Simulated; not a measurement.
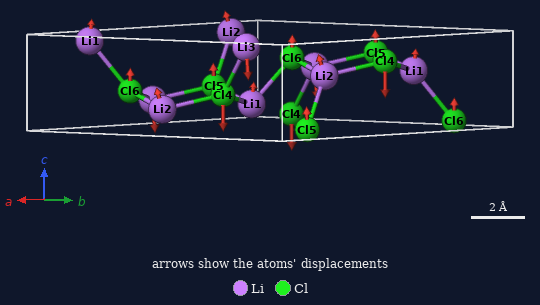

The lowest optical mode of a crystal of LiCl (a generated structure), space group R3m (No. 160), at the zone centre. The red arrows give the relative displacements of the atoms. Style: ball-and-stick. Shown: the conventional cell (3 times the calculation's cell), from a free direction. Lengths and directions refer to the drawn axes.

Computed with DFT PBE, scalar-relativistic, plane waves, PAW. Settings: plane-wave cutoff 420 eV; k-point mesh 6 × 6 × 6; occupations fixed; no spin polarisation.

Frequencies are those without the non-analytic (LO–TO) term.

Q: Is this crystal at a minimum with respect to the drawn distortion?

A: Yes: this softest mode has a real frequency, and so have all others here. That speaks for this wave vector alone: the rest of the zone isn't judged here. This is the E mode (doubly degenerate; one member of the set is drawn) at 80 cm⁻¹, the lowest optical level, infrared- and Raman-active by symmetry. Atoms of one kind move against one another, with no net shift of any sublattice; it mainly bends the Cl–Li bonds; the kinetic energy is shared as Cl 88 %, Li 12 %. Its infrared intensity is 0.0019 (D/Å)²/amu for the set.

Cost: the PBE phonon run behind this took 20 min (wall time) on one thread of Arm Neoverse V1, with a peak memory of 1.4 GiB. Launch command: `dft run input.yaml --threads 1 --pin off --max-ram 2560MiB --backend cpu --events-out ev --progress --plain --runs-dir out`. The host was shared, so the time is rough. The program was a development build.
